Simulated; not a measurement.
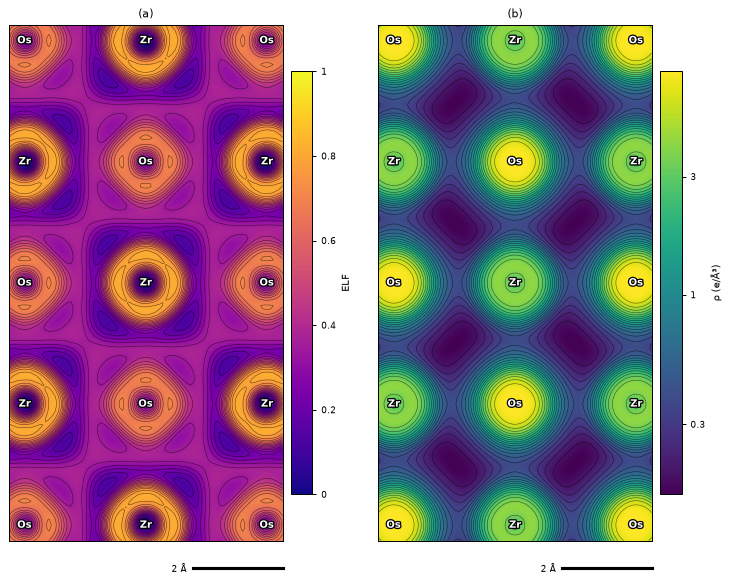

Figure. ZrOs. (a) ELF; (b) valence charge density (pseudo) on the (001) plane of the conventional cell.

Space group Fm-3m; a structure generated by program, which may or may not match a known phase; computed without spin polarisation.

All numbers below come from DFT PBE, scalar-relativistic, plane waves, PAW.

The density is the valence pseudo-density of a PAW calculation; it isn't the true density close to the nuclei.

```xyz
8
Lattice="5.4214 0.0000 0.0000 0.0000 5.4214 0.0000 0.0000 0.0000 5.4214" Properties=species:S:1:pos:R:3 pbc="T T T"
Zr    2.7107    0.0000    0.0000
Zr    0.0000    2.7107    0.0000
Zr    0.0000    0.0000    2.7107
Zr    2.7107    2.7107    2.7107
Os    0.0000    0.0000    0.0000
Os    2.7107    2.7107    0.0000
Os    2.7107    0.0000    2.7107
Os    0.0000    2.7107    2.7107
```

Q: Interpret the plot.

A:
- The plane passes through Zr and Os nuclei.
- Zr–Os (2.71 Å): ρ is about 0.4 e/Å³ halfway; the ELF is about 0.30 at the midpoint.
- Between the atoms the lowest density in this plane is 0.16 e/Å³.
- The features right at Zr and Os lie inside the PAW spheres, where the map follows smoothed inner orbitals and isn't to be read closely.

Q: Does the calculation give a band gap?

A: It has no gap at the Fermi level in this calculation.

Timing: the PBE cell relaxation behind this (2 atoms in its input) took 28 s (wall time) on one thread of Intel Xeon Platinum 8488C (Sapphire Rapids), with a peak memory of 0.56 GiB. The command was `dft run input.yaml --threads 1 --pin off --max-ram 2048MiB --backend cpu --events-out ev --progress --plain --runs-dir out`. The host was shared, and the program was a development build.
